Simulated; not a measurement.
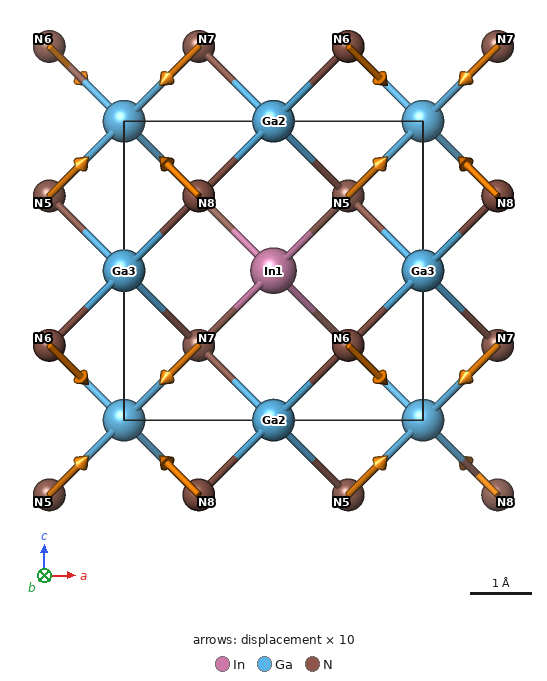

A relaxation of crystalline InGa$_{3}$N$_{4}$ (a generated structure, set up in P-43m) (coarse preliminary run). The starting structure is drawn; orange arrows show the displacements (the part carried along by the change of the cell is left out), 10 times their true length.

The picture is a ball-and-stick view of the cell of the calculation, seen along the b axis.

All numbers below come from DFT PBE, scalar-relativistic, plane waves, PAW.

Input
```yaml
crystal:
  lattice:
    - [4.96367379, 0.0, 0.0]
    - [0.0, 4.96367379, 0.0]
    - [0.0, 0.0, 4.96367379]
  atoms:
    - { symbol: In, position: [0.5, 0.5, 0.5] }
    - { symbol: Ga, position: [0.5, 0.0, 0.0] }
    - { symbol: Ga, position: [0.0, 0.0, 0.5] }
    - { symbol: Ga, position: [0.0, 0.5, 0.0] }
    - { symbol: "N", position: [0.75, 0.25, 0.75] }
    - { symbol: "N", position: [0.75, 0.75, 0.25] }
    - { symbol: "N", position: [0.25, 0.25, 0.25] }
    - { symbol: "N", position: [0.25, 0.75, 0.75] }
basis:
  ecutwfc: 420
kpoints:
  mp_grid: { grid: [4, 4, 4] }
hamiltonian:
  xc: pbe
scf:
  occupations: { method: gaussian, width: 0.1 }
  lower_state_search: "off"
output:
  forces: true
  stress: true
  eigenvalues: true
relax:
  adjacent_minimum: "off"
  f_tol: 0.04
  max_steps: 70
  cell: { stress_tol: 0.4 }
```

Run as
```bash
dft run input.yaml --threads 1 --pin off --max-ram 2560MiB --backend cpu --events-out ev --progress --plain --runs-dir out
```

> Atoms of which element are displaced furthest, and by how much?

Nitrogen: up to 0.11 Å, against 0.00 Å for gallium.

> What did the optimiser do to the structure, and how much energy did it gain?

The largest moves relative to the cell, 0.11 Å, are those of N5, N6, N7 and N8. N5 goes along [1 −1 1]. Ga and In stay in place. The volume changes by −16.5 %, with a = b = c 4.964 → 4.673 Å (−5.8 %). Among the contacts that change: Ga2–N5 2.149 → 1.988 Å, In1–N5 2.149 → 2.138 Å. Bond angles that change, for instance: N5–Ga3–N8 109.5° → 103.2°, N5–Ga3–N6 109.5° → 112.7°, In1–N7–Ga2 109.5° → 106.4°. The space group stays P-43m (No. 215). Over 4 accepted moves (6 points after the start) the energy falls by 216 meV per atom. The largest force component goes from 0.95 to under 0.0001 eV/Å. The pressure goes from −16.93 to −0.03 GPa. At 2 points the geometry stayed and the basis and grid were re-selected for the new cell (energy shift of 3.1 meV per atom at most each time). Cost: 32 s on 1 thread of Intel(R) Xeon(R) Platinum 8259CL CPU @ 2.50GHz (Skylake/Cascade Lake), with other jobs on the host, peak memory 0.44 GiB.
